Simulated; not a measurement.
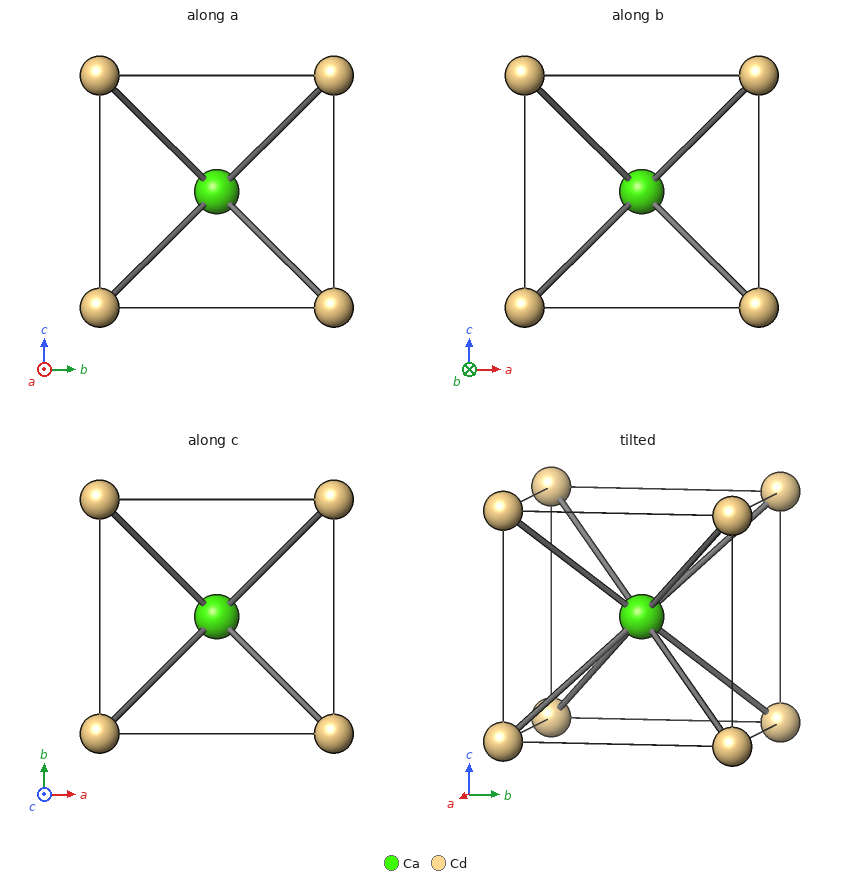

Ball-and-stick representation of a periodic structure, projected along the a axis, along the b axis, along the c axis and slightly off an axis. Atoms at the boundary of the unit cell (the box) are drawn once for each face, edge or corner they touch.

Lattice parameters: a = 3.859 Å, b = 3.859 Å, c = 3.826 Å, α = 90.00°, β = 90.00°, γ = 90.00°. Put a along x and b in the xy plane.

Give the atomic positions as a POSCAR file.

```
Ca Cd
1.0
     3.859    0.000    0.000
     0.000    3.859    0.000
     0.000    0.000    3.826
Ca Cd
1 1
Direct
  0.5000 0.5000 0.5000
  0.0000 0.0000 0.0000
```

The structure comes from a structure type filled with these elements by a generator (whether the compound takes this form wasn't checked). Earlier steps of the study may have refined or changed the cell and positions. It was the input of a calculation with the program.

Time and hardware: the PBE single point behind this (2 atoms in its input) took 38 s (wall time) on one thread of Arm Neoverse V2, with a peak memory of 0.63 GiB. The host was shared, and the program was a development build.
